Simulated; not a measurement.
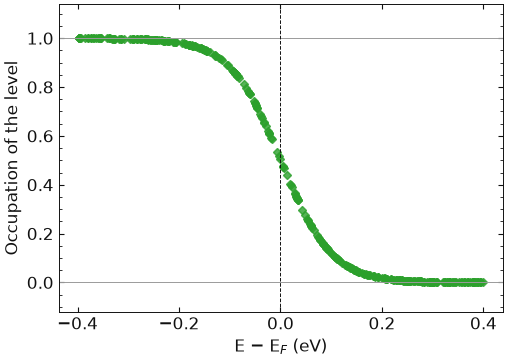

Occupations of the one-electron levels of the k mesh against their energy, from a run on MnSi, space group I4/mmm (No. 139), 2 atoms in the cell, with the program.

Question: Name the smearing function and its width.

Answer: Fermi-Dirac smearing with a width of 0.05 eV. The occupations stay between 0 and 1 and have long exponential tails; the slope at the Fermi level is 1/(4 × width).

Timing: the run behind this (2 atoms in its input) took 27 s (wall time) on one thread (processor not recorded). The program was a development build.
